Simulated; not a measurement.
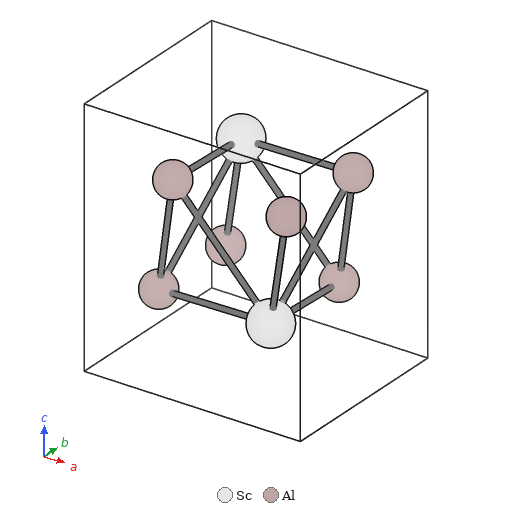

System: ScAl₃, space group P6_3/mmc (No. 194) (cell built by us, not taken from a database). The picture shows the cell.

The given structure:
```yaml
crystal:
  lattice:
    - [5.87562, 0.00000, 0.00000]
    - [-2.93781, 5.08843, 0.00000]
    - [0.00000, 0.00000, 4.68048]
  atoms:
    - { symbol: Sc, position: [0.66667, 0.33333, 0.25000] }
    - { symbol: Sc, position: [0.33333, 0.66667, 0.75000] }
    - { symbol: Al, position: [0.84164, 0.15836, 0.75000] }
    - { symbol: Al, position: [0.31671, 0.15836, 0.75000] }
    - { symbol: Al, position: [0.84164, 0.68329, 0.75000] }
    - { symbol: Al, position: [0.15836, 0.84164, 0.25000] }
    - { symbol: Al, position: [0.68329, 0.84164, 0.25000] }
    - { symbol: Al, position: [0.15836, 0.31671, 0.25000] }
```

Computed with an electronic-structure code: elastic stress-strain coefficients at zero temperature from small strains of the given cell, Voigt order xx yy zz yz xz xy, Cartesian axes of the cell vectors; plane waves with PAW datasets, Γ-centred k mesh. Level: PBE, no spin polarisation.

- wave cutoff: 420 eV
- k mesh: 6×6×8
- occupations: Fermi–Dirac
- smearing width: 0.15 eV
- ions: relaxed
- strain amplitude: 0.005

Describe the result: the Young's modulus as a function of direction in the xy, xz and yz planes.

Over all directions E runs from 89 to 142 GPa, a ratio of 1.60. E is 89 GPa along x, 89 GPa along y and 89 GPa along z, and 133 GPa along the body diagonal x + y + z. The Hill averages are K = 82 GPa and G = 47 GPa, Poisson's ratio 0.26; K/G = 1.75.

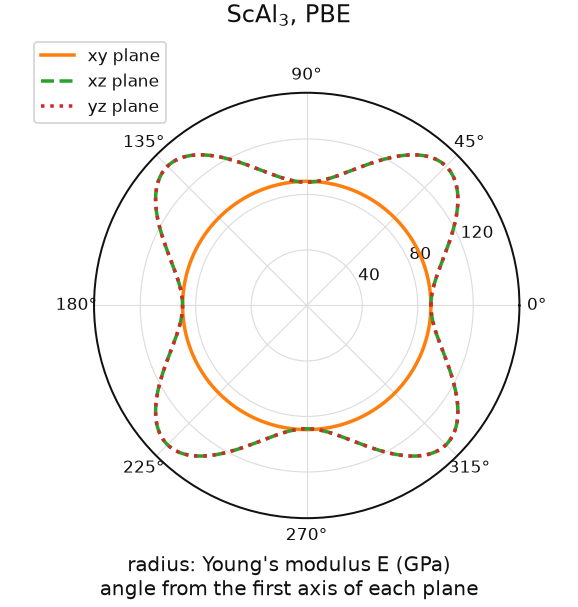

Caveats: metal sensitive to the k mesh.

A run of the PBE elastic-constant calculation behind this (8 atoms in its input) took 9.5 min (wall time) on one thread of Intel Xeon Platinum 8259CL (Skylake/Cascade Lake), with a peak memory of 0.69 GiB. Launch command: `dft run input.yaml --threads 1 --pin off --max-ram 2560MiB --backend cpu --events-out ev --progress --plain --runs-dir out`. The host was shared, so the time is rough. The program was a development build.
